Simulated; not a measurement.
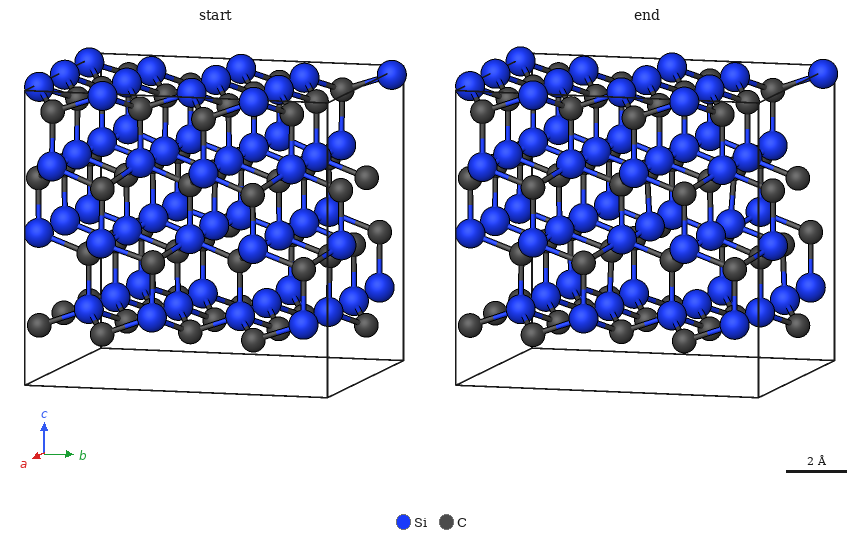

The structure of a defect cell of composition Si48C47 before (left) and after (right) a relaxation, at one scale.

Style: ball-and-stick. Shown: the cell of the calculation (origin shifted), slightly off an axis.

Level of theory: DFT, PBEsol, PAW, plane waves. Set-up: plane-wave cutoff 420 eV; k-point mesh 1 × 1 × 1; mesh shifted by (0.25, 0.25, 0.25); collinear spin; atoms relaxed in a fixed cell; force threshold 0.03 eV/Å; at most 80 steps.

> Describe what moved and what it gained.

The atom that moves furthest is a Si atom (0.19 Å along [−3 2 −1]). By element the largest moves are Si 0.19 Å, C 0.13 Å. The cell doesn't change. Some distances before and after: Si–Si 3.141 → 2.787 Å, C–Si 1.808 → 1.900 Å, C–Si 1.962 → 1.885 Å, C–Si 1.877 → 1.937 Å. Among the angles between lasting bonds that change: C–Si–C 112.3° → 105.5°, C–Si–C 110.1° → 104.4°, C–Si–C 111.1° → 105.6°. Over 8 accepted moves (10 points after the start) the energy falls by 1.603 eV per cell of the calculation. The largest force component goes from 1.4 to 0.019 eV/Å. The line search rejected the trial steps at points 4, 6 of the run, counted from 0.

The PBEsol relaxation behind this (95 atoms in its input) needed 15 s (wall time) on one NVIDIA GB300 GPU, with 32 threads of Arm Neoverse V2. Command: `dft run in.yaml --threads 32 --pin off --max-ram 171000MiB --runs-dir r --events-out ev --progress --plain --backend cuda --devices 0,`. The host was shared, and the program was a development build.
